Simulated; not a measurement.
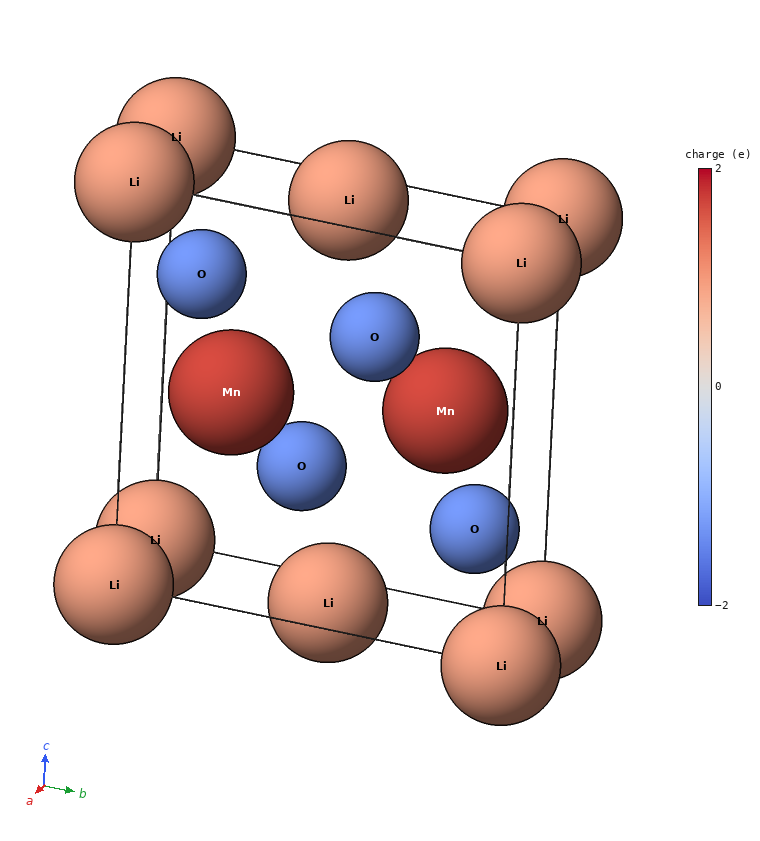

Spheres-only model, viewed slightly off an axis. Atoms at the boundary of the cell (the run's own, in a reduced setting) (the box) are drawn once for each face, edge or corner they touch. The atoms of this LiMnO2 cell are coloured by their Bader charge.

Calculation details: DFT, PAW plane waves, r2SCAN; a 500 eV plane-wave basis, k-points about 0.38 Å⁻¹ apart, Gaussian smearing of 0.088 eV, collinear spins. The state is ferromagnetic. The pressure of the cell is 11 GPa.

Which way does the charge move?

Most positive: Mn; most negative: O. Charges: about Li +0.9 e; Mn +1.7 e; O -1.3 e.

Shown is a generated cell, made by putting these elements into a known structure type (the compound may or may not exist in this form), as it stood before any relaxation. The program was used for an electronic-structure calculation on it.

At this level of theory the cell isn't at rest (compressed, at 11 GPa and force components up to 0.8 eV/Å), so its distances can differ from those at equilibrium, the more so the softer the solid, and its magnetic state may change on relaxation.

Time and hardware: the run behind this (8 atoms in its input) took 2.3 min (wall time) on one thread (processor not recorded). The program was a development build.
